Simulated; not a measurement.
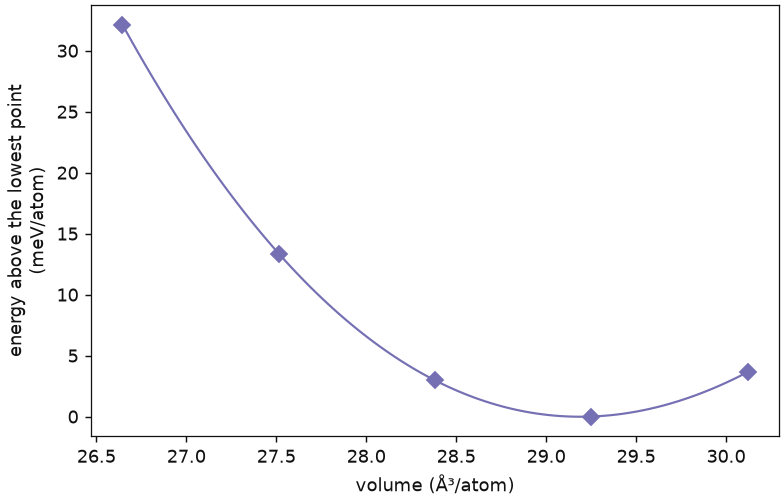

The figure shows the energy above the lowest point against volume.

Method: equation of state of a cubic crystal from periodic Kohn-Sham density functional theory without spin, third-order Birch-Murnaghan fit to the free energies; pressure of the converged LAPW basis (development build). Level: r2SCAN.

For which of these solids was it computed?
A. Lu, Fm-3m (No. 225)
B. Pt, Fm-3m (No. 225)
C. Y, Fm-3m (No. 225)

A, Lu: energy above the lowest point from 0.0 meV/atom to 32.1 meV/atom, V0 29.19 Å³/atom, B0 41.2 GPa. The others give: Pt, energy above the lowest point from 0.0 meV/atom to 52.0 meV/atom, V0 15.31 Å³/atom, B0 270 GPa; Y, energy above the lowest point from 0.0 meV/atom to 48.1 meV/atom, V0 33.38 Å³/atom, B0 36.4 GPa.

For Lu, limits of the calculation: cubic model structure, not the ambient form.

For Y, limits of the calculation: cubic model structure, not the ambient form.
